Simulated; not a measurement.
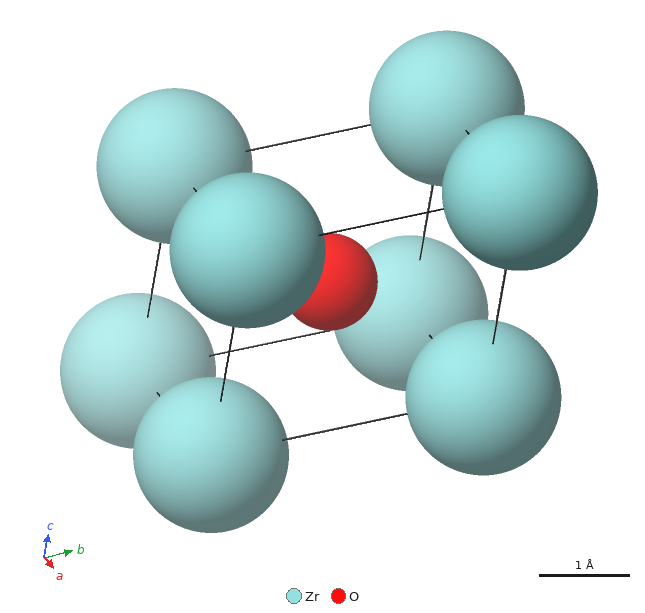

Drawn in the spheres-only manner and seen slightly off an axis. Atoms at the boundary of the simulation cell (the box) are drawn once for each face, edge or corner they touch.

```yaml
crystal:
  lattice:
    - [0.00000, 2.36494, 2.36494]
    - [2.36494, 0.00000, 2.36494]
    - [2.36494, 2.36494, 0.00000]
  atoms:
    - { symbol: Zr, position: [0.00000, 0.00000, 0.00000] }
    - { symbol: O, position: [0.50000, 0.50000, 0.50000] }
```

The numbers come from DFT, PAW plane waves, PBE, using a basis cut at 420 eV, the zone sampled with 12×12×12 points, Fermi-Dirac smearing of 0.1 eV, no spin polarisation. The pressure of the cell is -14 GPa.

**State the Bader charges by element.**

Zr +1.56 e; O -1.56 e.

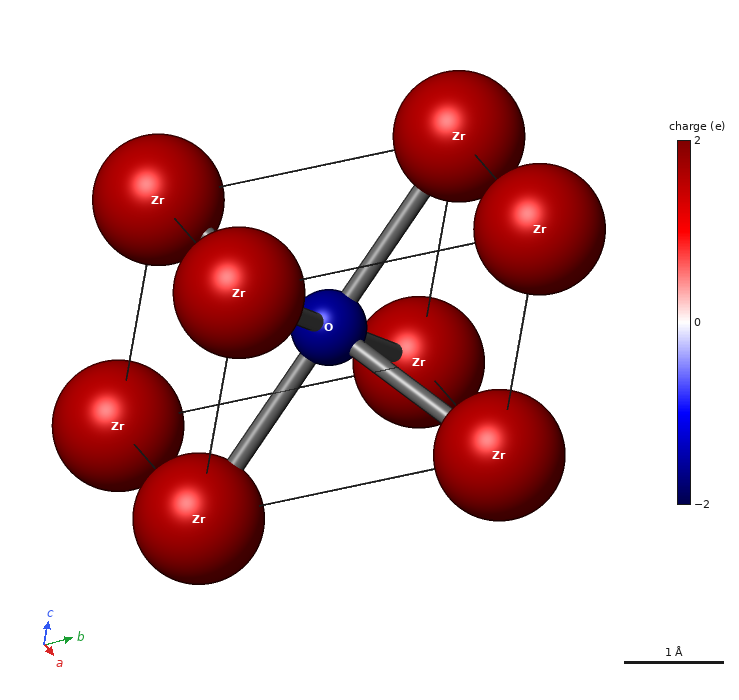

The atoms coloured by those charges.

The picture shows a generated cell, made by putting these elements into a known structure type (the compound may or may not exist in this form); the geometry isn't optimised. A calculation with the program used it as input.

At this level of theory the cell isn't at rest (stretched, at -14 GPa), so its distances can differ from those at equilibrium, the more so the softer the solid.

The run behind this (2 atoms in its input) took 16 s on one thread (processor not recorded). The program was a development build.
